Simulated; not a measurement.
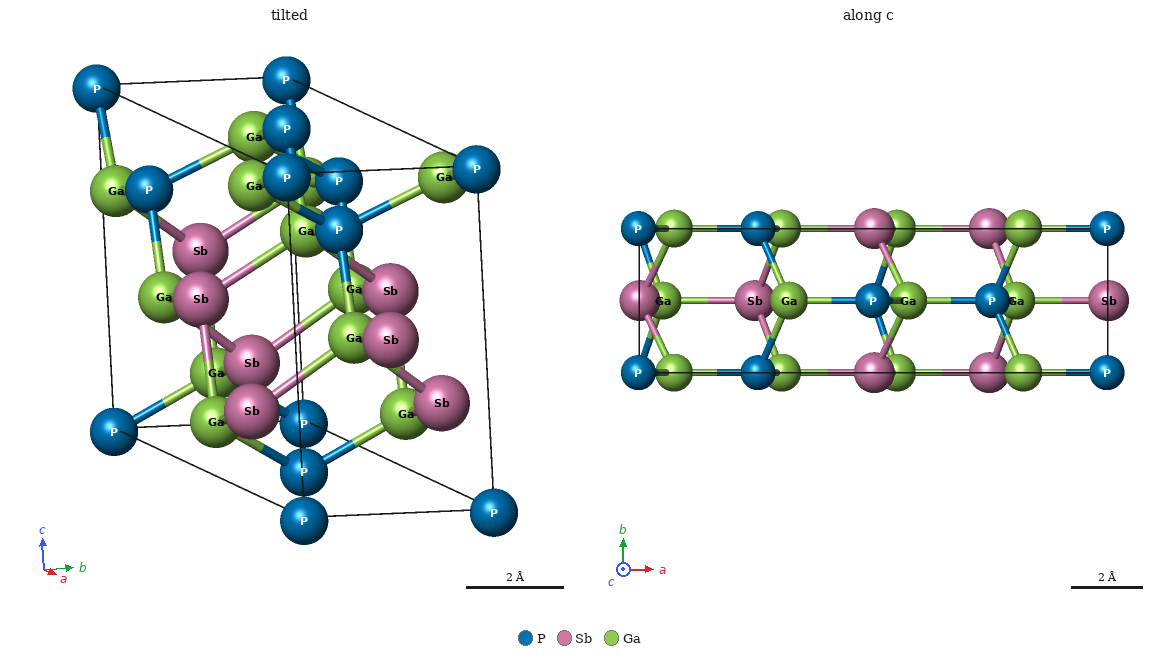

We look at a ball-and-stick model of the crystal slightly off an axis and along the c axis. One conventional unit cell is framed, with atoms on its boundary repeated.

Ga₂SbP, space group Cm (No. 8), a = 13.53 Å, b = 4.09 Å, c = 7.10 Å, α = 90.00°, β = 100.05°, γ = 90.00°.

Setup: unnamed code, difference of finished runs, DFT, PBE, plane waves, PAW; E_cut = 420 eV.

Metal or not?

Answer. A semiconductor at this level, with a gap of 0.36 eV.

Starting structure: a structure type filled with these elements by a generator (whether the compound takes this form wasn't checked). Earlier steps of the study, as a rule a relaxation of our own, may have changed the cell and positions, so they can lie some per cent off the listed ones. It was run through an electronic-structure code as a DFT input.
